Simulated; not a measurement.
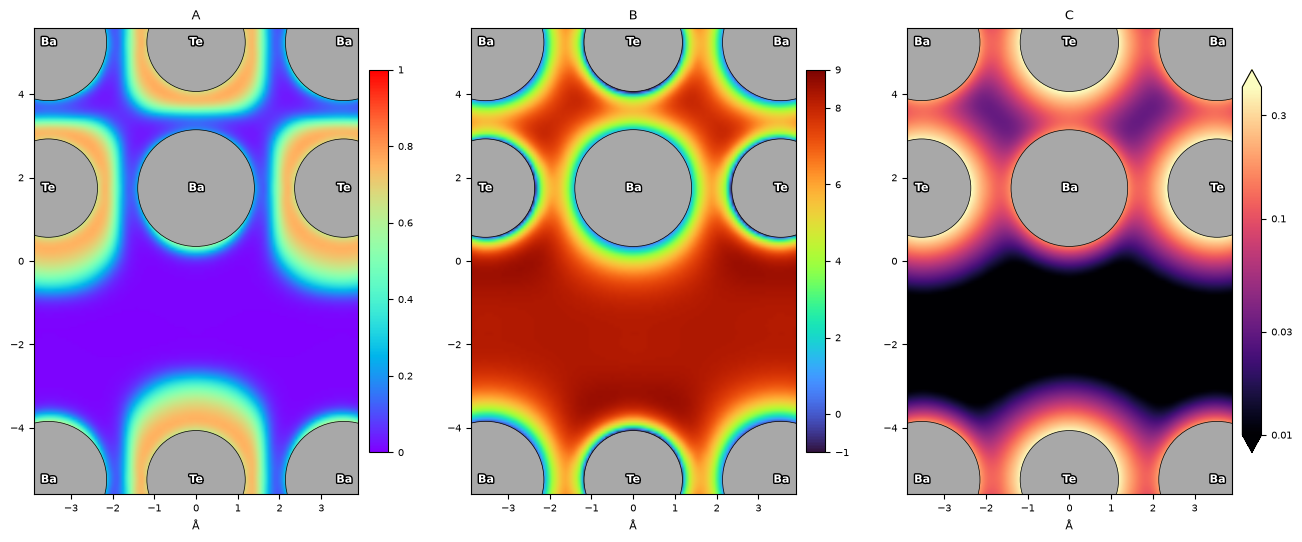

BaTe: 3 fields on the (110) plane of the conventional cell, with unlabelled colour scales. Grey discs cover the atomic cores.

Space group P6₃/mmc; started from the wurtzite prototype, which need not be the ambient phase; changed on purpose from its base cell (volume × 1.040).

All numbers below come from DFT PBE, scalar-relativistic, plane waves, PAW.

Question: The panels show electron localisation function, electrostatic potential energy of an electron and valence pseudo-density in some order. Assign them.

Answer: Panel A: electron localisation function. Panel B: electrostatic potential energy of an electron (low next to the atoms, rising into the space between them). Panel C: valence pseudo-density. From the grid: Ba–Te (3.50 Å): ρ is about 0.14 e/Å³ halfway; the ELF peaks at about 0.75 in the valence shell of Te, 1.4 Å from its nucleus, and drops to about 0.15 between the two atoms (no localised pair shows between them). Ba–Te (3.54 Å): the density is about 0.13 e/Å³ at the midpoint; the ELF peaks at about 0.75 in the valence shell of Te, 1.3 Å from its nucleus, and drops to about 0.10 between the two atoms; no localised pair shows between them.

Timing: the PBE fixed-volume relaxation behind this (4 atoms in its input) took 27 s of wall time on 2 threads of Arm Neoverse V2, with a peak memory of 0.56 GiB. The command was `dft run input.yaml --threads 2 --pin off --max-ram 2662MiB --backend cpu --events-out ev --progress --plain --runs-dir out`. The host was shared with other jobs. The program was a development build.
